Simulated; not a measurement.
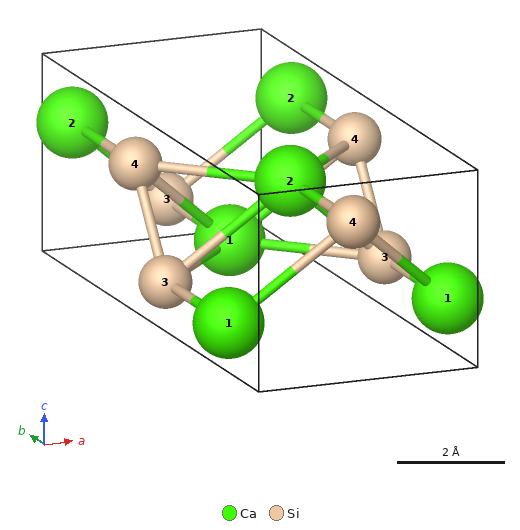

*The structure (ball-and-stick view of the cell 2 times as large as that of the calculation, set on its symmetry axes, seen slightly off an axis; atoms are numbered from 1 in the order of the input).*

## Run report: CaSi, band-structure calculation

System: CaSi (Cmcm, 4 atoms in the cell).
Method: DFT PBEsol, scalar-relativistic, plane waves, PAW, no spin polarisation.

Figures and captions count atoms from 1; the log counts them from 0 in places.

What the program printed
```
scf.n_extra_bands = 15 over 14 filled bands (N_el = 28.0): the run solves 29 bands
Engine: dft, aarch64-unknown-linux-gnu
Pseudopotentials: kind: paw
Pseudopotential: Ca, paw, valence charge 10, recommended cutoff 420 eV (normal), Ca.paw
Pseudopotential: Si, paw, valence charge 4, recommended cutoff 420 eV (normal), Si.paw
Functional definition: PBEsol
  exchange = pbesol_x
  correlation = pbesol_c
Crystal: 4 atoms, lattice volume = 92.070 Å³
Basis set: ecut = 420 eV, 1819 PW (Γ), exchange–correlation on 80×80×54 points (8 copies of the dense FFT grid, shifted against one another)
Bands: 29, of which v1, the nominal top of the filled ones, is band 14 counted from 1 (13 counted from 0)
Symmetry: 8 space group operations
Space group: Cmcm (ITA 63), of the structure as read, at distance tolerance 4.5e-5 Å
k-points: 105 of 512
Non-local potential: Ca, projectors of the file, l = 0: 3, l = 1: 2, l = 2: 2
Non-local potential: Si, projectors of the file, l = 0: 2, l = 1: 2, l = 2: 2
PAW form: soft (Blöchl's): semilocal exchange-correlation on the pseudo side does not see the compensation charge
PAW frozen core: Ca, regenerated for the run's functional, and the local potential with it (the file was generated under x = pbe(κ = 0.804, μ = 0.2195149727645171), c = pbe(β = 0.06672455060314922))
PAW frozen core: Si, regenerated for the run's functional, and the local potential with it (the file was generated under x = pbe(κ = 0.804, μ = 0.2195149727645171), c = pbe(β = 0.06672455060314922))
PAW one-centre angular grid: Ca, 110 points (default); XC on 64 Gauss nodes
PAW one-centre angular grid: Si, 110 points (default); XC on 64 Gauss nodes
Initial density: superposition of atomic densities (neutral atoms: chi_scale 0, normalization atom), corrected by the library's trained network
Initial wavefunctions: pseudopotential atomic-orbital guess
Functional: x = pbesol(κ = 0.804, μ = 0.12345679012345678), c = pbesol(β = 0.046)
SCF iter   1: F=—  HF=-4832.809104 eV  |F-HF|=—  |Δ(HF+E_count)|=         —  Δρ=3.26e-3  dr2=2.23e-2  ethr=1.77e-3  ⟨swp⟩=6.4  Hψ=17066  notcnv=0  defer=327
preconditioner: auto → Kerker (q_TF=auto, 2.237 Å⁻¹)  [metal: Δε(μ)=0.007 eV  Ē_g=8.280 eV  σ=0.050 eV  W_gap=0.07  n_scr=20 (ndim 8)  ℏωp=13.4 eV  f_vac=0.000  D(μ)=1.62/eV (n_scr^D=8)]
SCF iter   2: F=—  HF=-4832.805095 eV  |F-HF|=—  |Δ(HF+E_count)|=   4.01e-3  Δρ=2.00e-3  dr2=9.77e-3  ethr=7.98e-5  ⟨swp⟩=1.0  Hψ=3887  notcnv=0  defer=624
SCF iter   3: F=—  HF=-4832.802579 eV  |F-HF|=—  |Δ(HF+E_count)|=   2.52e-3  Δρ=3.16e-4  dr2=1.22e-4  ethr=3.49e-5  ⟨swp⟩=2.0  Hψ=2694  notcnv=0  defer=624
SCF iter   4: F=—  HF=-4832.802542 eV  |F-HF|=—  |Δ(HF+E_count)|=   3.74e-5  Δρ=1.18e-4  dr2=2.07e-5  ethr=4.37e-7  ⟨swp⟩=2.0  Hψ=2721  notcnv=0  defer=624
SCF iter   5: F=—  HF=-4832.802544 eV  |F-HF|=—  |Δ(HF+E_count)|=   2.40e-6  Δρ=3.38e-5  dr2=2.29e-6  ethr=7.38e-8  ⟨swp⟩=2.1  Hψ=3156  notcnv=0  defer=630
SCF iter   6: F=—  HF=-4832.802544 eV  |F-HF|=—  |Δ(HF+E_count)|=   3.03e-7  Δρ=1.03e-5  dr2=1.77e-7  ethr=8.17e-9  ⟨swp⟩=2.5  Hψ=3260  notcnv=0  defer=630
SCF iter   7: F=-4832.802544 eV  HF=-4832.802544 eV  |F-HF|=7.77e-9  |Δ(HF+E_count)|=   2.59e-8  Δρ=3.24e-6  dr2=1.89e-8  ethr=3.57e-10  ⟨swp⟩=12.8  Hψ=20595  notcnv=0
SCF 1 converged in 7 iterations: F = -4832.802544 eV  dr2 = 1.89e-8
  greatest PAW one-centre occupation: 0.995 electrons in one spin orbital (limit 2), on the Ca atom at site 1 (counted from 0), in its partial waves of l = 0
NSCF: frozen V_eff on 158 k-points
NSCF: frozen V_eff on 301 k-points
SCF converged after 7 iterations
Free energy (F): -4832.802544 eV
Harris-Foulkes:  -4832.802544 eV  (|F-HF|=7.77e-9)
Internal energy: -4832.800502 eV  (E = F + TS)
E sigma→0 (E₀):  -4832.801523 eV
Entropy (-TS):   -0.002041 eV (-0.510 meV/atom)
Fermi energy:    7.804281 eV
--- Per-component energies (eV) ---
  E_band       = -253.609074
  E_kinetic    = 637.933353
  E_local      = -1544.337247  (includes V_loc(G=0)·N_el)
  E_nonlocal   = 181.216052
  E_hartree    = 520.705371
  E_xc         = -381.825236
  E_vxc        = -435.393952  (∫ρ·V_xc dr)
  E_paw        = -2671.296002  (= ΣΔE_a)
  E_vpaw       = -134.440568  (= ΣTr[D̂ρ^β])
  E_aug_tail   = 0.000001  (compensation charges beyond the density's cutoff)
  E_ewald      = -1575.497505
  E_core_change = 0.300710  (= ΣΔE_core)
  E_smearing   = -0.002041  (= −TS)
  E_closure    = -0.000000  (closes the sum)
  Σ components = -4832.802544   (vs F -4832.802544, Δ=0.00e0)
--- Forces (eV/Å), atoms counted from 1 ---
  atom   1  Ca     0.00000000     0.00032487    -0.00000000
  atom   2  Ca     0.00000000    -0.00032487     0.00000000
  atom   3  Si     0.00000000    -0.00092715     0.00000000
  atom   4  Si     0.00000000     0.00092715    -0.00000000
  max |Σ_I F_I| component: 2.17e-19 eV/Å
--- Stress (GPa, compression-positive) ---
        0.017583      -0.000000      -0.000000
       -0.000000      -0.013196       0.000000
       -0.000000       0.000000      -0.006564
  P = ⅓ Tr σ = -0.0007 GPa (-0.007 kbar)
--- Band table (eV; the first three rows and the last of 105) ---
  k-point 0: bands = ["-32.8831", "-32.8486", "-14.1446", "-14.0404", "-14.0048", "-13.9742", "-13.9207", "-13.8819", "-2.4405", "2.5301", "5.1880", "5.5608", "6.0547", "7.4846", "8.6570", "8.8524", "10.6581", "11.0470", "11.1866", "11.3364", "11.4157", "11.7147", "11.8513", "12.7453", "13.0734", "13.6490", "13.9061", "14.2181", "14.3631"]
  k-point 1: bands = ["-32.8808", "-32.8490", "-14.1348", "-14.0372", "-14.0042", "-13.9862", "-13.9274", "-13.9009", "-2.2877", "2.5235", "5.0624", "5.3120", "5.6210", "8.4036", "8.4613", "8.6411", "10.3368", "10.4781", "11.2598", "11.4818", "11.6615", "11.8372", "12.1074", "13.0457", "13.0577", "13.6479", "14.1040", "14.3002", "14.8237"]
  k-point 2: bands = ["-32.8749", "-32.8505", "-14.1077", "-14.0288", "-14.0136", "-14.0036", "-13.9476", "-13.9473", "-1.8358", "2.1258", "4.2757", "5.6314", "5.7997", "7.7445", "8.1481", "8.9808", "9.8991", "10.1160", "11.1619", "11.8341", "12.1056", "12.6986", "12.7453", "12.9563", "13.2301", "13.5365", "13.9950", "14.2717", "14.6951"]
  k-point 104: bands = ["-32.8596", "-32.8596", "-14.1312", "-14.1312", "-14.0101", "-14.0101", "-13.9247", "-13.9247", "0.0575", "0.0575", "4.3470", "4.3470", "6.7514", "6.7514", "8.9341", "8.9341", "10.2766", "10.2766", "10.3974", "10.3974", "12.6349", "12.6349", "12.8626", "12.8626", "14.4597", "14.4597", "15.2000", "15.2000", "16.0995"]
--- Löwdin populations: 4 sites ---
  site symbol       q [e]
     0     Ca      8.4804
     1     Ca      8.4804
     2     Si      5.1183
     3     Si      5.1183
  spilling = 0.028661 (of n_electrons = 28.000000)
```

File populations.tsv
```
# site	symbol	l	j	q
# orbitals = lowdin
# n_electrons = 28.000000
# spilling = 0.028661
0	Ca	0_3S	-	1.984525
0	Ca	0_4S	-	0.507314
0	Ca	1_3P	-	5.988562
1	Ca	0_3S	-	1.984525
1	Ca	0_4S	-	0.507314
1	Ca	1_3P	-	5.988562
2	Si	0_3S	-	1.480963
2	Si	1_3P	-	3.637377
3	Si	0_3S	-	1.480963
3	Si	1_3P	-	3.637377
```

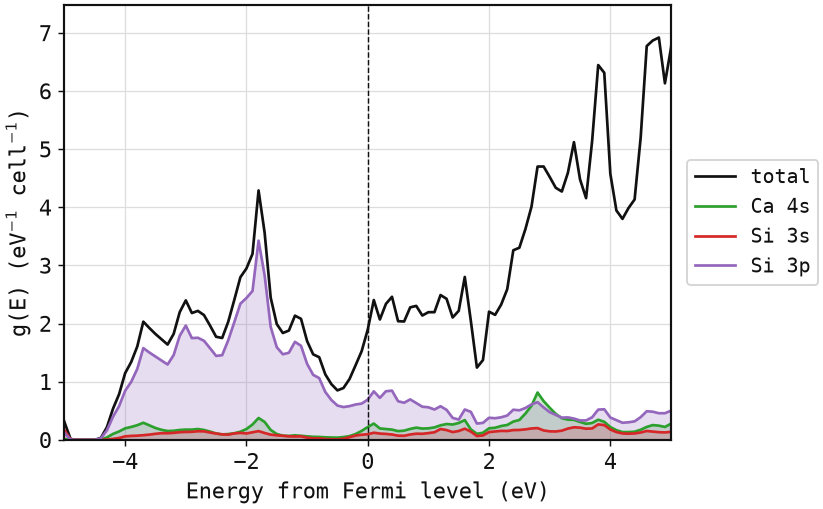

*Density of states (projected on Löwdin-orthogonalised atomic shells), with energies from the Fermi level.*

There are states at the Fermi level: a metal at this level of theory.

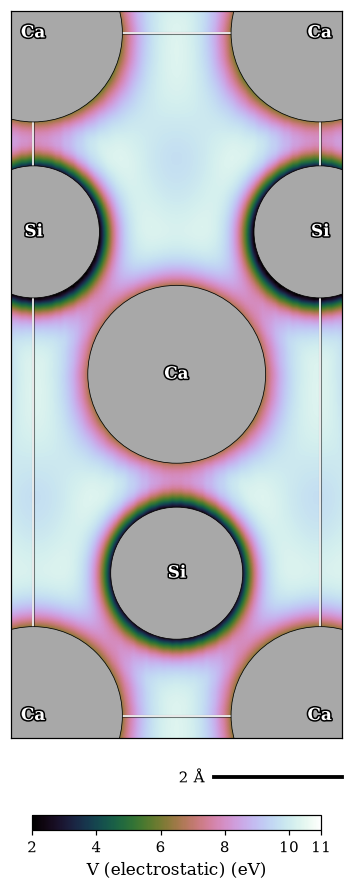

*Electrostatic potential energy of an electron on the (001) plane of the conventional cell. Grey discs, where drawn, cover atomic cores.*

The section cuts through Ca and Si sites. Outside the cores the potential energy rises away from the atoms and is highest about 2.2 Å from the nearest atoms; outside the discs it spans about 8 eV, and its zero is arbitrary. In a PAW calculation such maps are meaningful between the atoms, not at the nuclei.

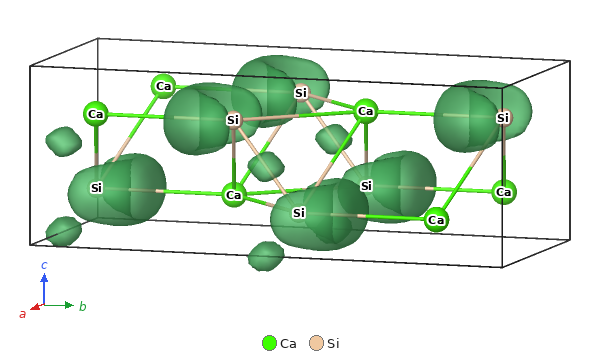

*Isosurface of the electron localisation function at 0.8 (green), seen slightly off an axis. Core shells and regions of very low density are left out. Sticks mark near contacts. The outline is the cell set on symmetry axes.*

Along the contacts the grid gives the following. Si–Si (2.43 Å): the ELF peaks at about 0.85 between the atoms, as expected for localised, shared-pair bonding. Ca–Si (3.05 Å): the ELF peaks at about 0.80 in the valence shell of Si, 1.0 Å from its nucleus, and drops to about 0.10 between the two atoms; no shared pair; the contact is polar.

The run was set up as follows.

The input
```yaml
crystal:
  lattice:
    - [2.2363029515, -5.3266298692, 0.0]
    - [2.2363029515, 5.3266298692, 0.0]
    - [0.0, 0.0, 3.8646209977]
  atoms:
    - { symbol: Ca, position: [0.8605880372, 0.1394119628, 0.25] }
    - { symbol: Ca, position: [0.1394119628, 0.8605880372, 0.75] }
    - { symbol: Si, position: [0.5691998685, 0.4308001315, 0.25] }
    - { symbol: Si, position: [0.4308001315, 0.5691998685, 0.75] }
basis:
  ecutwfc: 420
  ecutrho_ratio: 4
kpoints:
  mp_grid: { grid: [8, 8, 8] }
  band_path:
    path:
      - [[0.0, 0.0, 0.0], [-0.5, 0.5, 0.0], [-0.29406525, 0.70593475, 0.0]]
      - [[0.29406525, 0.29406525, 0.0], [0.0, 0.0, 0.0], [0.0, 0.0, 0.5], [0.29406525, 0.29406525, 0.5]]
      - [[-0.29406525, 0.70593475, 0.5], [-0.5, 0.5, 0.5], [-0.5, 0.5, 0.0]]
      - [[0.0, 0.0, 0.0], [0.0, 0.5, 0.0], [0.0, 0.5, 0.5], [0.0, 0.0, 0.5], [-0.5, 0.5, 0.5]]
    npoints: 14
hamiltonian:
  xc: pbesol
scf:
  occupations: { method: gaussian, width: 0.05 }
  n_extra_bands: 15
output:
  forces: true
  stress: true
  eigenvalues: true
  populations: true
  dos: { projected: true, de: 0.02, nscf_kmesh: { grid: [12, 12, 12] } }
  bader: false
  write_density: true
  write_potential: true
  elf: true
  volumetric_format: npy
```

Launch command:
```bash
dft run input.yaml --threads 4 --pin off --max-ram 4096MiB --backend cpu --events-out ev --progress --plain --runs-dir out
```

Key numbers

- outcome: converged
- space group (tolerance 0.01 Å): Cmcm (63)
- electrons treated: 28
- free energy: −4832.8025 eV
- Fermi energy: 7.804 eV
- gap on the k-point mesh: none (metallic)
- pressure: 0.00 GPa
- largest force (length of the vector): 0.001 eV/Å
- hardware: 4 threads of an Arm (aarch64) CPU, shared host
- wall time: 24 s (CPU time 93 s)
- peak memory: 0.75 GiB
